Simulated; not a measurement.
# Single-point calculation, with input and output: ZnO

ZnO (Fm-3m, 2 atoms in the cell), computed with DFT, PBE, plane waves, PAW, no spin polarisation.

The structure was built on a prototype by a generator. The geometry comes from this level: r2SCAN.

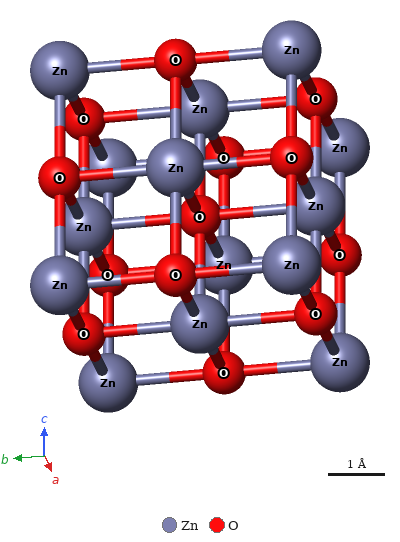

The structure (ball-and-stick view of the cell 4 times as large as that of the calculation, set on its symmetry axes, seen at an oblique angle). Near neighbours in the crystal (not all of them lie inside the picture): Zn has 6 O at 2.13 Å; O has 6 Zn at 2.13 Å.

### Input
```yaml
crystal:
  lattice:
    - [0.0, 2.1337703828, 2.1337703828]
    - [2.1337703828, 0.0, 2.1337703828]
    - [2.1337703828, 2.1337703828, 0.0]
  atoms:
    - { symbol: Zn, position: [0.0, 0.0, 0.0] }
    - { symbol: O, position: [0.5, 0.5, 0.5] }
kpoints:
  mp_grid: { grid: [8, 8, 8] }
hamiltonian:
  xc: pbe
scf:
  occupations: { method: fixed }
  n_extra_bands: 4
output:
  forces: true
  stress: true
  eigenvalues: true
```

Machine: 4 threads of AMD EPYC (Zen 3), 189 GiB of memory available, shared host.

Launch command:
```bash
dft run input.yaml --threads 4 --pin off --max-ram 3686MiB --backend cpu --events-out ev --progress --plain --runs-dir out
```

### What the program printed
```
scf.n_extra_bands = 4 over 9 filled bands (N_el = 18.0): the run solves 13 bands
Engine: dft, x86_64-unknown-linux-gnu
Pseudopotentials: kind: paw
Pseudopotential: Zn, paw, valence charge 12, recommended cutoff 420 eV (normal), Zn.paw
Pseudopotential: O, paw, valence charge 6, recommended cutoff 420 eV (normal), O.paw
Functional definition: PBE
  parameter kappa = 0.804
  parameter beta = 0.06672455060314922
  exchange = pbe_x(kappa = kappa, mu = beta*pi^2/3)
  correlation = pbe_c(beta = beta)
Crystal: 2 atoms, lattice volume = 19.430 Å³
Basis set: ecut = 420 eV, 339 PW (Γ), exchange–correlation on 48×48×48 points (8 copies of the dense FFT grid, shifted against one another)
Bands: 13, of which v1, the nominal top of the filled ones, is band 9 counted from 1 (8 counted from 0)
Symmetry: 48 space group operations
Space group: Fm-3m (ITA 225), of the structure as read, at distance tolerance 2.7e-5 Å
k-points: 29 of 512
Non-local potential: Zn, projectors of the file, l = 0: 2, l = 1: 2, l = 2: 3, l = 3: 1
Non-local potential: O, projectors of the file, l = 0: 2, l = 1: 2, l = 2: 1
PAW form: soft (Blöchl's): semilocal exchange-correlation on the pseudo side does not see the compensation charge
PAW one-centre angular grid: Zn, 590 points (default); XC on 64 Gauss nodes
PAW one-centre angular grid: O, 110 points (default); XC on 64 Gauss nodes
Initial density: superposition of atomic densities (neutral atoms: chi_scale 0, normalization atom), corrected by the library's trained network
Initial wavefunctions: pseudopotential atomic-orbital guess
Functional: x = pbe(κ = 0.804, μ = 0.2195149727645171), c = pbe(β = 0.06672455060314922)
SCF iter   1: F=—  HF=-3886.519991 eV  |F-HF|=—  |Δ(HF+E_count)|=         —  Δρ=1.77e-3  dr2=2.62e-4  ethr=1.77e-3  ⟨swp⟩=4.6  Hψ=1849  notcnv=0  defer=43
preconditioner: auto → none  [insulator: Δε(μ)=0.956 eV  Ē_g=16.065 eV  n_scr=8 (ndim 8)  ℏωp=35.7 eV  f_vac=0.000  ε∞_Penn≈5.9]
SCF iter   2: F=—  HF=-3886.520488 eV  |F-HF|=—  |Δ(HF+E_count)|=   4.97e-4  Δρ=4.91e-4  dr2=1.35e-5  ethr=1.46e-6  ⟨swp⟩=2.0  Hψ=937  notcnv=0  defer=55
SCF iter   3: F=—  HF=-3886.520490 eV  |F-HF|=—  |Δ(HF+E_count)|=   2.39e-6  Δρ=3.22e-4  dr2=7.66e-6  ethr=7.48e-8  ⟨swp⟩=2.1  Hψ=632  notcnv=0  defer=33
SCF iter   4: F=—  HF=-3886.520517 eV  |F-HF|=—  |Δ(HF+E_count)|=   2.63e-5  Δρ=2.83e-4  dr2=1.28e-5  ethr=4.26e-8  ⟨swp⟩=2.0  Hψ=638  notcnv=0  defer=37
SCF iter   5: F=—  HF=-3886.520513 eV  |F-HF|=—  |Δ(HF+E_count)|=   3.27e-6  Δρ=4.62e-5  dr2=4.26e-7  ethr=4.26e-8  ⟨swp⟩=2.2  Hψ=529  notcnv=0  defer=40
SCF iter   6: F=-3886.520513 eV  HF=-3886.520513 eV  |F-HF|=1.18e-8  |Δ(HF+E_count)|=   1.28e-7  Δρ=1.26e-5  dr2=2.23e-8  ethr=5.56e-10  ⟨swp⟩=6.2  Hψ=1777  notcnv=0
SCF 1 converged in 6 iterations: F = -3886.520513 eV  dr2 = 2.23e-8
  greatest PAW one-centre occupation: 0.993 electrons in one spin orbital (limit 2), on the Zn atom at site 0 (counted from 0), in its partial waves of l = 2
SCF converged after 6 iterations
Free energy (F): -3886.520513 eV
Harris-Foulkes:  -3886.520513 eV  (|F-HF|=1.18e-8)
Internal energy: -3886.520513 eV  (E = F + TS)
E sigma→0 (E₀):  -3886.520513 eV
Fermi energy:    10.196621 eV
--- Per-component energies (eV) ---
  E_band       = 83.197748
  E_kinetic    = 306.992039
  E_local      = -1702.562294  (includes V_loc(G=0)·N_el)
  E_nonlocal   = 669.854299
  E_hartree    = 699.020390
  E_xc         = -210.201833
  E_vxc        = -145.352342  (∫ρ·V_xc dr)
  E_paw        = -1992.548360  (= ΣΔE_a)
  E_vpaw       = -443.776388  (= ΣTr[D̂ρ^β])
  E_aug_tail   = 0.001906  (compensation charges beyond the density's cutoff)
  E_ewald      = -1657.076660
  E_smearing   = -0.000000  (= −TS)
  E_closure    = -0.000000  (closes the sum)
  Σ components = -3886.520513   (vs F -3886.520513, Δ=0.00e0)
--- Forces (eV/Å), atoms counted from 1 ---
  atom   1  Zn    -0.00000000     0.00000000     0.00000000
  atom   2  O      0.00000000    -0.00000000    -0.00000000
  max |Σ_I F_I| component: 1.07e-29 eV/Å
--- Stress (GPa, compression-positive) ---
        7.944978       0.000000      -0.000000
       -0.000000       7.944978       0.000000
       -0.000000       0.000000       7.944978
  P = ⅓ Tr σ = 7.9450 GPa (79.450 kbar)
--- Band table (eV; the first three rows and the last of 29) ---
  k-point 0: bands = ["-8.4564", "5.2930", "5.2930", "5.2930", "5.5094", "5.5094", "8.7960", "8.7960", "8.7960", "11.1461", "28.1680", "28.1680", "28.1680"]
  k-point 1: bands = ["-8.2837", "5.1525", "5.2312", "5.2312", "5.4098", "5.4098", "7.6667", "9.0427", "9.0427", "12.4444", "24.6233", "27.1163", "27.1163"]
  k-point 2: bands = ["-7.8314", "4.3975", "4.8235", "4.8235", "5.5217", "5.5217", "6.6771", "9.5604", "9.5604", "14.2261", "21.6311", "25.1235", "25.1235"]
  k-point 28: bands = ["-6.8554", "4.5080", "4.5692", "4.5692", "5.8365", "6.0477", "6.7428", "6.7428", "8.0602", "17.1302", "20.7313", "20.7313", "22.3525"]
```

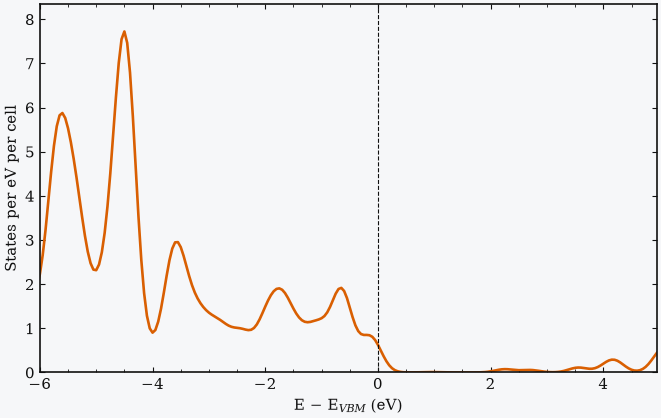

Density of states (the curve is built from the levels of the k mesh with Gaussians 0.4 eV wide, which also blur the band edges), with energies from the valence-band top. There is a gap of 0.95 eV on the k-point mesh. Small ripples come from the finite k-point mesh.

### Key numbers

- outcome: converged
- space group (tolerance 0.01 Å): Fm-3m (225)
- electrons treated: 18
- free energy: −3886.5205 eV
- Fermi energy: 10.197 eV
- gap on the k-point mesh: 0.95 eV
- pressure: 7.94 GPa
- largest force (length of the vector): under 0.001 eV/Å
- wall time: 3.3 s (CPU time 2.6 s)
- peak memory: 0.29 GiB

### Remarks

The cell is under a pressure of 7.9 GPa at this level, so it is not at its volume of zero pressure.
